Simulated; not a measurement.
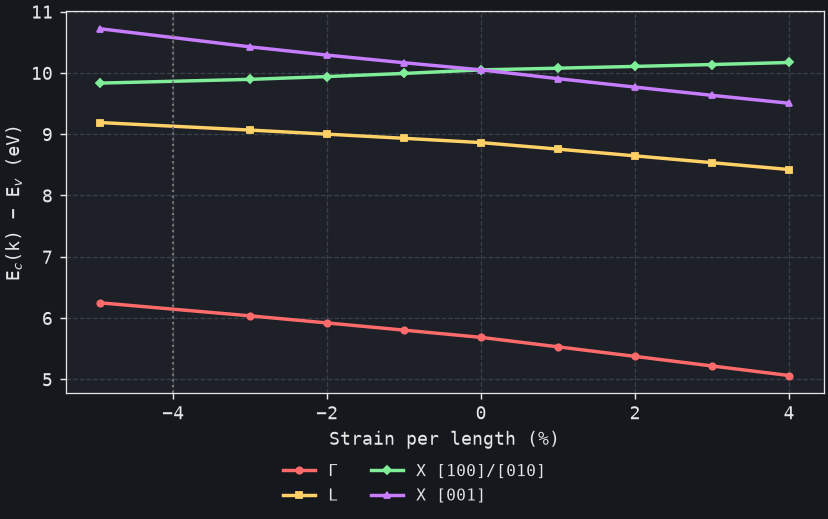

Lowest conduction level at each named k point, counted from the valence-band top at Γ. One run is left out (dotted line).

System: rocksalt MgO, space group Fm-3m, 2 atoms in the primitive cell, relaxed with r2SCAN; unstrained, cubic a = 4.204 Å. The cell is strained biaxially in the xy plane; the length along z is relaxed again with r2SCAN. Points keep the names of the unstrained cell; those that the strain makes unlike carry their directions on the cubic axes x, y, z. Level of theory: r2SCAN, built-in PAW set, no spin polarisation, no spin-orbit coupling, 10×10×10 k mesh, 500 eV cutoff.

```
 strain  Γ (eV)  L (eV)  X [100]/[010] (eV)  X [001] (eV)
−4.95 %    6.25    9.19                9.83         10.72
   −3 %    6.04    9.07                9.90         10.43
   −2 %    5.92    9.00                9.94         10.29
   −1 %    5.80    8.93                9.99         10.17
    0 %    5.68    8.86               10.05         10.05
   +1 %    5.53    8.76               10.08          9.91
   +2 %    5.37    8.65               10.11          9.77
   +3 %    5.22    8.54               10.14          9.63
   +4 %    5.06    8.42               10.17          9.51
```

**What does the missing run, at −4 %, give?**

Fits through the other points give 6.15 eV at Γ, 9.14 eV at L, 9.87 eV at X [100]/[010] and 10.58 eV at X [001] (parabolas). The run itself gives 6.15, 9.13, 9.86 and 10.57 eV, within 0.01 eV of the estimates.

**How does the strain split the X points of the conduction band?**

Unstrained, the X points are equivalent. At −4.95 % the lowest conduction level is 9.83 eV at X [100]/[010] and 10.72 eV at X [001] above the valence top, a splitting of 0.89 eV, or 179 meV for each 1 % of strain on average.

The strain splits the threefold valence top at Γ, and levels count from its highest part. The PAW data sets were made with another functional. LDA, GGA and most meta-GGA functionals understate gaps.

Cost: 10 timed runs behind this (r2SCAN single point; inputs of 2 atoms) needed 0.58 to 1.6 s of wall time each (median 1.4 s), on 2 to 4 threads of AMD EPYC 7R13 (Zen 3) or Intel Xeon Platinum 8488C (Sapphire Rapids), where recorded. Launch command of the longest: `dft run input.yaml --threads 2 --pin off --max-ram 20275MiB --backend cpu --events-out ev --progress --plain --runs-dir out`. Some hosts were shared, and the program was a development build.
